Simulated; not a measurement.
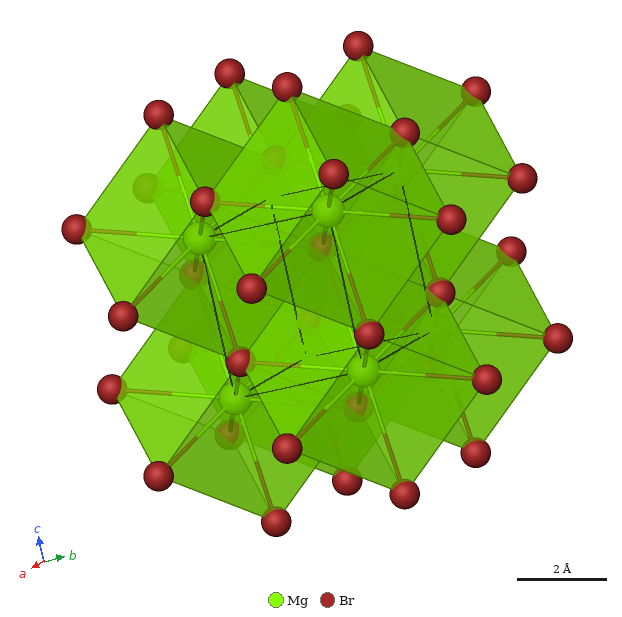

The structure above is drawn in polyhedral style and viewed slightly off an axis. The wireframe shows the simulation cell. A few atoms beyond the faces are included.

The input file of the run:
```yaml
crystal:
  lattice:
    - [0.0, 3.4013023996, 3.4013023996]
    - [3.4013023996, 0.0, 3.4013023996]
    - [3.4013023996, 3.4013023996, 0.0]
  atoms:
    - { symbol: Mg, position: [0.0, 0.0, 0.0] }
    - { symbol: Br, position: [0.25, 0.25, 0.25] }
    - { symbol: Br, position: [0.75, 0.75, 0.75] }
kpoints:
  mp_grid: { grid: [6, 6, 6] }
  band_path:
    path:
      - [0.0, 0.0, 0.0]
      - [0.5, 0.0, 0.5]
      - [0.625, 0.25, 0.625]
      - [0.375, 0.375, 0.75]
      - [0.5, 0.5, 0.5]
      - [0.5, 0.25, 0.75]
    npoints: 1
hamiltonian:
  xc: r2scan
scf:
  occupations: { method: fixed }
  n_extra_bands: 4
output:
  forces: true
  stress: true
  eigenvalues: true
```

The calculation used DFT, r2SCAN, plane waves, PAW, with 500 eV cutoff, a 6×6×6 grid in reciprocal space, no spin polarisation.

> What is the band gap, if any?

A semiconductor at this level, with a gap of 2.59 eV, indirect; the smallest direct gap is 3.13 eV.

> What pressure does the calculation give for this cell?

The computed pressure is 0.0 GPa, close to zero.

The structure was taken from a structure type filled with these elements by a generator (whether the compound takes this form wasn't checked). Earlier steps of the study may have refined or changed the cell and positions. It went into a calculation with the program.

Timing: the r2SCAN single point behind this (3 atoms in its input) needed 3.4 s of wall time on 2 threads (processor not recorded). The program was a development build.
